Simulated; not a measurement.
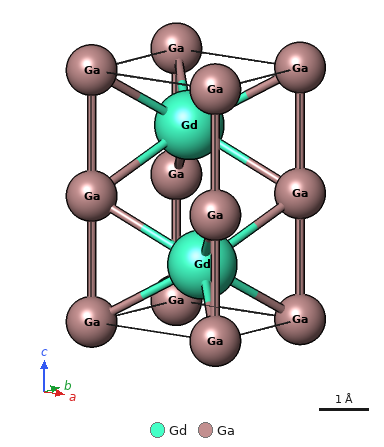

This ball-and-stick model is shown slightly off an axis. One conventional unit cell is outlined, and atoms on its boundary appear in each equivalent place. Cell: a = 4.33 Å, b = 4.33 Å, c = 5.23 Å, α = 90.00°, β = 90.00°, γ = 120.00°.

Provenance: a generated cell, made by putting these elements into a known structure type (the compound may or may not exist in this form); not relaxed. It went into a calculation with the program.

In words:

Composition: GdGa. Space group P6_3/mmc (No. 194), lattice primitive hexagonal. Structure type: nickel arsenide (NiAs) type. Atoms per cell: 4 (2 Gd, 2 Ga). The neighbours of Gd are six Ga at about 2.8 Å. Each Ga is bonded to six Gd and two Ga in a distorted cubic arrangement (about 2.8 Å to Gd, 2.6 Å to Ga). The bonds build a three-dimensional framework.

Results below were computed with DFT, PAW plane waves, PBE; the settings were plane waves up to 420 eV, k-points about 0.28 Å⁻¹ apart, Gaussian smearing of 0.048 eV, collinear spins.

Which atoms carry magnetic moments in this run, and how do they order?

The state reached is ferromagnetic. Sizes: Gd 7.0 μB; net moment 14.9 μB in the run's cell of 4 atoms.

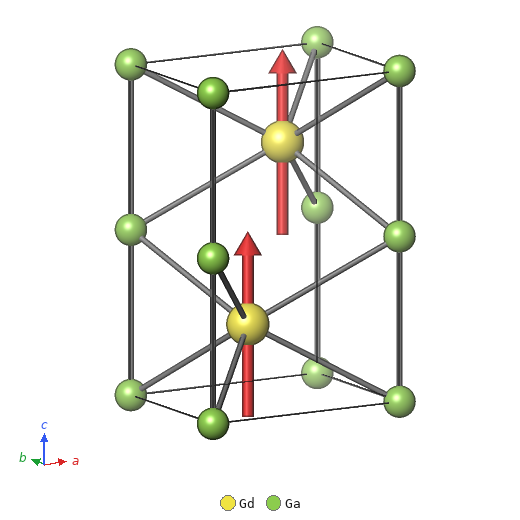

Site moments above 0.25 μB as arrows, small induced ones on non-metal atoms left out (red along the largest or up, blue against, purple across). The run's cell of 4 atoms is drawn, so axes and origin can differ from the first picture.

Is the electronic structure metallic or gapped?

A metal: bands cross the Fermi level.

List the Bader charges.

Gd +1.07 e; Ga -1.07 e.

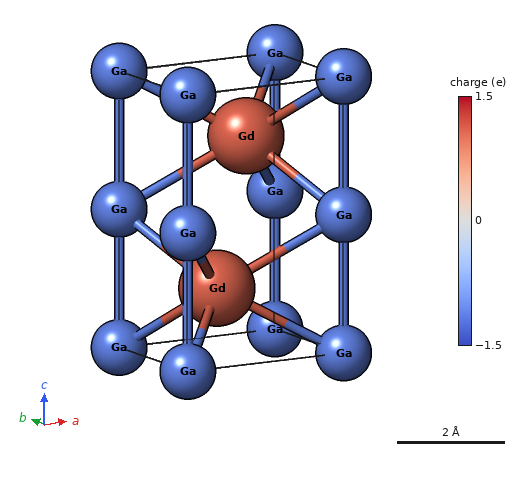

The atoms coloured by those charges. The run's cell of 4 atoms is drawn, so axes and origin can differ from the first picture.

Are forces and stress small enough to call this relaxed?

No. All forces vanish to within 0.01 eV/Å. The pressure is 18.9 GPa, so the cell would expand.

Run time: the run behind this (4 atoms in its input) needed 6.5 min on one thread (processor not recorded). Launch command: `dft run input.yaml --threads 1 --pin off --max-ram 2560MiB --backend cpu --events-out ev --progress --plain --runs-dir out`. The program was a development build.
